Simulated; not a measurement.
The input:

```
crystal:
  lattice:
    - [3.4350017551, 0.0, 0.0]
    - [0.0, 3.4350017551, 0.0]
    - [0.0, 0.0, 3.4350017551]
  atoms:
    - { symbol: Gd, position: [0.0, 0.0, 0.0], spin: 7.0 }
    - { symbol: Rh, position: [0.5, 0.5, 0.5] }
basis:
  ecutwfc: 420
  ecutrho_ratio: 4
kpoints:
  mp_grid: { grid: [9, 9, 9] }
hamiltonian:
  xc: pbe
  hubbard:
    sites: [{ species: Gd, l: f, u_eff: linear-response }]
    lr: { qmesh: [3, 3, 3] }
scf:
  occupations: { method: gaussian, width: 0.05 }
output:
  forces: true
  stress: true
  eigenvalues: true
  populations: true
  hubbard: { sites: [{ species: Gd, l: f }] }
  dos: { projected: true, de: 0.02 }
  write_density: true
  write_potential: true
  elf: true
  volumetric_format: npy
magnetization:
  spin_polarized: true
```

Launched with:
```bash
dft run input.yaml --threads 4 --pin off --max-ram 6144MiB --backend cpu --events-out ev --progress --plain --runs-dir out
```

Predict the main features of the density of states.

It is a metal. The density of states at the Fermi level isn't well fixed here: it changes fast, and within 0.3 eV it runs from 0.35 to 0.8 per eV and cell. By projected weight, the states within 0.3 eV of the Fermi level are Rh 4d (50 %) and Gd 5d (35 %). The two spin channels differ: the cell has a net moment of 7.1 μB, with spin up in the majority. Over the range shown, the centre of the Rh 4d weight lies 1.8 eV below the Fermi level, and about 85 % of the shell is filled. The centres of the two spins are 0.1 eV apart (the exchange splitting).

Spin-orbit coupling is left out, which matters for Gd.

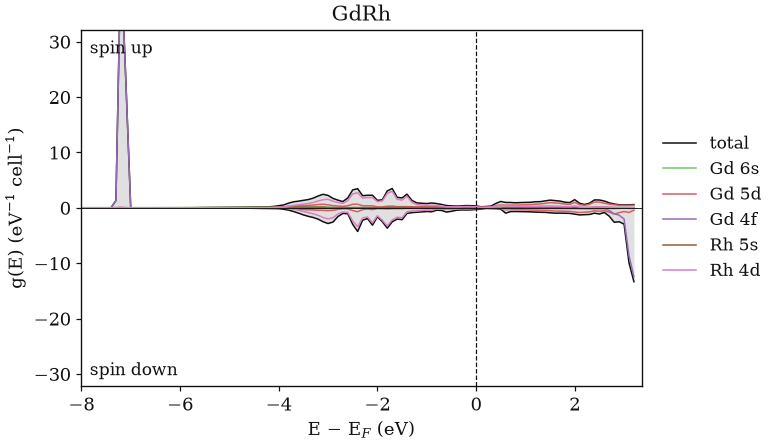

Density of states. Energies are counted from the Fermi level. The partial curves are projected on Löwdin-orthogonalised atomic shells. Spin-down states are drawn negative.

Timing: the run behind this (2 atoms in its input) took 56 s (wall time) on 4 threads of Arm Neoverse V2, with a peak memory of 0.96 GiB. The host was shared, and the program was a development build.
